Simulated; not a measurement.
System: LaF₃ (space group P6_3/mmc).

How it was computed, with an electronic-structure code: plane-wave density functional theory, PAW datasets, Gaussian smearing 0.05 eV: equation of state, the given cell scaled in volume with shape and atoms relaxed at each volume (as far as symmetry leaves them free); third-order Birch-Murnaghan fit. All runs: no spin polarisation.

- PAW set: soft_2

Settings that differ: r2SCAN: wave cutoff 500 eV, k mesh 6×6×4; PBE: wave cutoff 420 eV, k mesh 8×8×4; V(given) differs: r2SCAN 13.75 Å³/atom, PBE 14.09 Å³/atom.

Predict the pressure against V/V(given), with one curve for each functional. The cases: r2SCAN; PBE.

The fitted equilibrium volumes, smallest first, are r2SCAN 13.75, PBE 14.09 Å³/atom. The fitted bulk moduli, smallest first, are PBE 107, r2SCAN 122 GPa. For r2SCAN, the pressure falls from 5.5 GPa at V/V(given) 0.96 to −7.0 GPa at 1.07, and changes sign near 1.00. For PBE, the pressure falls from 7.0 GPa at V/V(given) 0.945 to −8.0 GPa at 1.100, and changes sign near 1.000.

r2SCAN:
| V/V(given) | pressure (GPa) |
| --- | --- |
| 0.96 | 5.5 |
| 0.98 | 2.6 |
| 1.00 | 0.0 |
| 1.02 | −2.3 |
| 1.04 | −4.4 |
| 1.07 | −7.0 |

PBE:
| V/V(given) | pressure (GPa) |
| --- | --- |
| 0.945 | 7.0 |
| 0.960 | 4.8 |
| 0.980 | 2.3 |
| 1.000 | 0.0 |
| 1.020 | −2.0 |
| 1.040 | −3.8 |
| 1.070 | −6.1 |
| 1.100 | −8.0 |

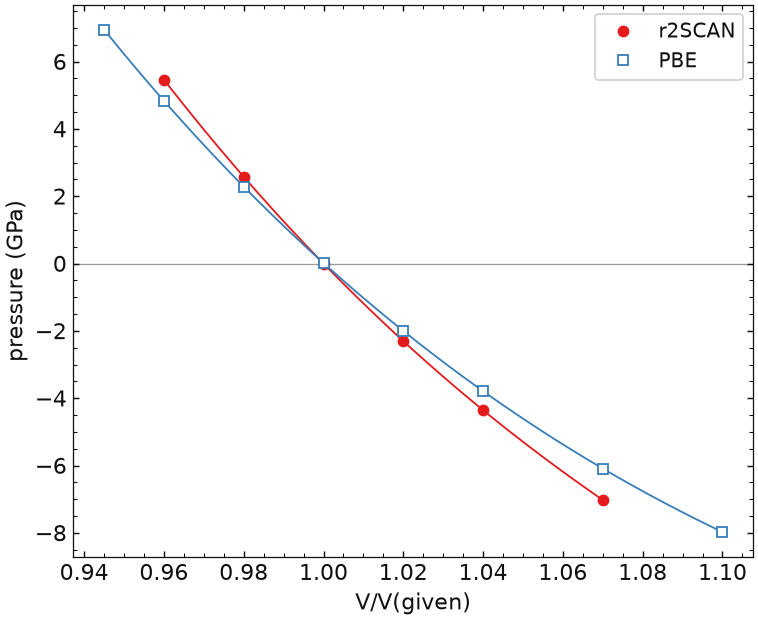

Wall time of the runs with 8 atoms in the input, where recorded: PBE fixed-volume relaxation (7 runs), 2.6 to 3.2 s each; PBE single point, 9.8 s; r2SCAN fixed-volume relaxation (5 runs), 9.2 to 13 s each; r2SCAN single point, 19 s. They ran on 4 threads of AMD EPYC 9B45 (Zen 5) or Intel Xeon 6975P-C (Granite Rapids). Each time covers all that its run computed. The hosts were shared, so the times are rough. The program was a development build.
